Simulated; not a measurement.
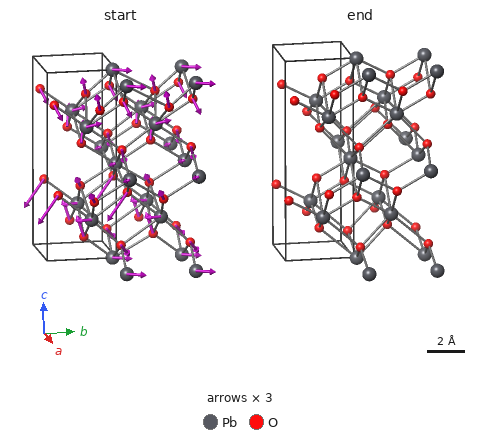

The structure of crystalline PbO₂ (a generated structure, set up in P1) (coarse preliminary run) before (left) and after (right) a relaxation, at one scale. The purple arrows give the displacements (the part carried along by the change of the cell is left out), 3 times their true length.

The picture is a ball-and-stick view of the cell of the calculation, repeated 2 × 2 × 1 with one cell outlined, seen slightly off an axis.

Computed with an electronic-structure code, DFT PBE, scalar-relativistic, plane waves, PAW.

Input
```yaml
crystal:
  lattice:
    - [2.7399062826, -2.6237153492, -0.0042059055]
    - [2.8138410686, 2.6971467682, 0.0101677388]
    - [0.0118375073, 0.0283452587, 10.768557043]
  atoms:
    - { symbol: Pb, position: [0.0027858421, -0.0117922072, 0.5016547773] }
    - { symbol: Pb, position: [-0.043397846, -0.0454818154, -0.0030800123] }
    - { symbol: Pb, position: [0.5099244118, 0.5371586317, 0.2539709548] }
    - { symbol: Pb, position: [0.4706142844, 0.472099344, 0.7450970962] }
    - { symbol: O, position: [0.5480645015, 0.9541871402, 0.1143006679] }
    - { symbol: O, position: [0.5337479612, 0.9707297023, 0.6200742093] }
    - { symbol: O, position: [0.9594307668, 0.4856977464, 0.3880320107] }
    - { symbol: O, position: [0.9655319462, 0.5654490446, 0.8759765992] }
    - { symbol: O, position: [0.4967054813, 0.0574446183, 0.3902365704] }
    - { symbol: O, position: [0.4562957402, 0.0095497553, 0.8675369614] }
    - { symbol: O, position: [0.0302641315, 0.524463999, 0.122177942] }
    - { symbol: O, position: [0.0700327791, 0.4804940408, 0.6240222231] }
basis:
  ecutwfc: 420
kpoints:
  mp_grid: { grid: [6, 6, 2] }
hamiltonian:
  xc: pbe
scf:
  occupations: { method: gaussian, width: 0.2 }
  lower_state_search: "off"
output:
  forces: true
  stress: true
  eigenvalues: true
relax:
  adjacent_minimum: "off"
  f_tol: 0.025
  max_steps: 60
  cell: { stress_tol: 0.25 }
```

Run as
```bash
dft run input.yaml --threads 1 --pin off --max-ram 2560MiB --backend cpu --events-out ev --progress --plain --runs-dir out
```

Question: What changed between the two?

Answer: The run was cut off at its time limit before the relaxation converged, so the last structure is only a point on the way. O9 moves most relative to the cell: 0.66 Å along [0 −2 −1]. By element the largest moves are O 0.66 Å, Pb 0.39 Å. The drawn cell changes as follows: a 3.794 → 3.734 Å (−1.6 %), b 3.898 → 3.846 Å (−1.3 %), c 10.769 → 11.413 Å (+6.0 %), α 89.7° → 89.8°, β 90.1° → 90.3°, γ 87.5° → 89.9°; the volume changes by +3.0 %. Some distances before and after: Pb2–O11 2.155 → 2.792 Å, Pb3–O5 2.218 → 2.781 Å, Pb2–O8 2.710 → 2.177 Å, Pb4–O12 2.625 → 2.164 Å. Among the angles between lasting bonds that change: O10–Pb2–O11 96.5° → 120.2°, Pb1–O9–Pb1 114.1° → 93.3°, O9–Pb3–O9 105.9° → 123.5°. The space group stays P1 (No. 1). After 7 accepted moves (8 points after the start) the energy has fallen by 2.565 eV per cell of the calculation. Largest force component: 3.6 eV/Å at the start, 0.037 eV/Å at the end. The pressure goes from 6.98 to −0.02 GPa. The line search rejected the trial step at point 7 of the run, counted from 0.

The PBE cell relaxation behind this (12 atoms in its input) was stopped at its time limit after 9.7 min of wall time on one thread of Arm Neoverse V1, with a peak memory of 0.55 GiB. The host was shared, and the program was a development build.
